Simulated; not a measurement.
## Molecular dynamics, with input and output: TiSi₁₆ (part 3 of 3)

TiSi₁₆ (defect cell, 17 atoms in the cell); DFT PBE, scalar-relativistic, plane waves, PAW, PAW set soft_1, no spin polarisation; cutoff 420 eV, 2×2×2 k-mesh, Fermi–Dirac smearing of 0.05 eV. It belongs to a series of runs on one base structure; here: dynamics from the start.

Geometry of the input (Å; fractional positions):
```
0.0000  5.4300  5.4300
5.4300  0.0000  5.4300
5.4300  5.4300  0.0000
Si 0.0033  0.0031  -0.0035
Si 0.1236  0.1228  0.1295
Si 0.0001  -0.0009  0.5001
Si 0.1237  0.1227  0.6236
Si 0.0039  0.4957  -0.0033
Si 0.1371  0.6207  0.1211
Si 0.0037  0.4956  0.5037
Si 0.1237  0.6285  0.6237
Si 0.4966  0.0034  -0.0035
Si 0.6210  0.1368  0.1210
Si 0.4966  0.0031  0.5032
Si 0.6295  0.1228  0.6236
Si 0.5001  0.4999  0.0001
Si 0.6211  0.6209  0.1211
Si 0.4967  0.4957  0.5038
Si 0.6211  0.6207  0.6371
Ti 0.7501  0.7495  0.2501
```

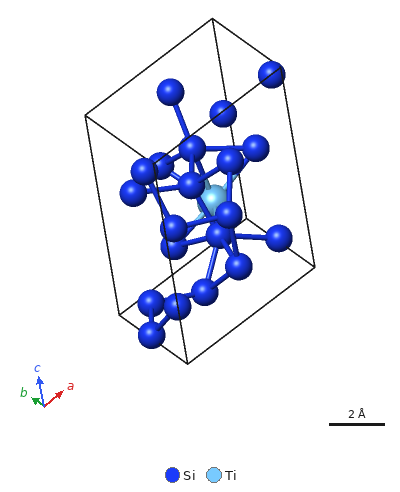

Fig. 1: The geometry at step 220 of the log (ball-and-stick view of the cell of the calculation, seen slightly off an axis).

Results in brief:

| quantity | value |
| --- | --- |
| outcome | finished |
| mean temperature over the second half | 1677 K |
| trajectory | 220 steps, 440 fs |
| ensemble | nvt_langevin |
| temperature in the input | 1500.0 K |
| time step | 2 fs |
| electrons treated | 76 |
| potential energy (free energy of the electrons) (last step) | −12665.9106 eV |
| Fermi energy (last step) | 7.426 eV |
| largest force (length of the vector) (last step) | 5.619 eV/Å |
| wall time | 16 min |
| peak memory | 0.71 GiB |

The k-point mesh may be coarse for a cell of this size, so the results may not be converged. So short a trajectory is not equilibrated. The logged temperature at the start can lie below the typed one, since it is counted over all degrees of freedom.

Hardware used: one thread of Intel Xeon Platinum 8488C (Sapphire Rapids). The host was shared, and the program was a development build.
